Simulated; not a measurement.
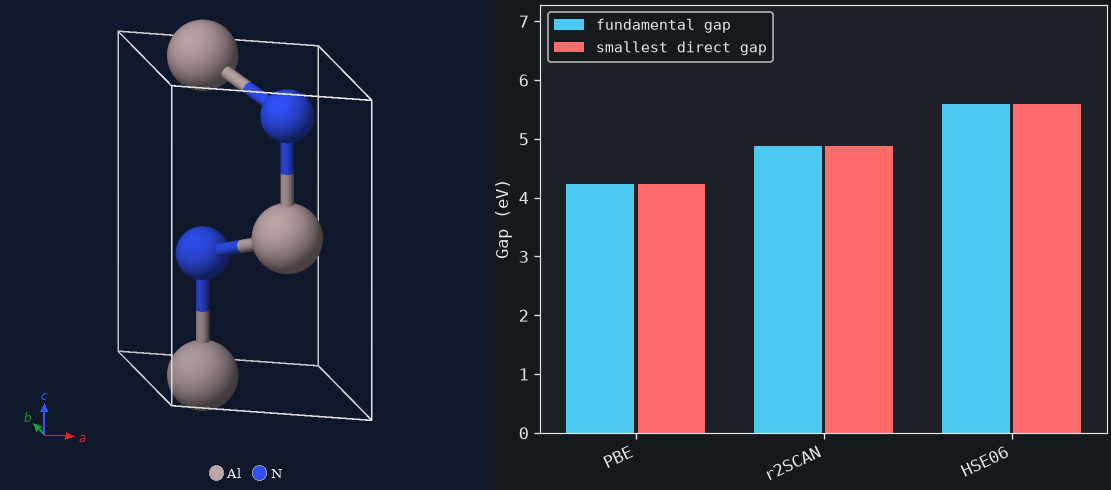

Gaps of AlN, space group P6_3mc (No. 186), 4 atoms in the cell, wurtzite type, at several levels of theory on one cell (plane waves and PAW; edges over the mesh and the special points).

### How does the gap depend on the level, and does its kind change?

In rising order: PBE 4.23 eV, r2SCAN 4.88 eV and HSE06 5.60 eV. It is direct at every level.

Cost: 3 timed runs behind this needed 1.7 to 77 s of wall time each, on 2 threads of AMD EPYC 7R13 (Zen 3), plus one NVIDIA H100 GPU for one of the runs. Shared hosts; development build.
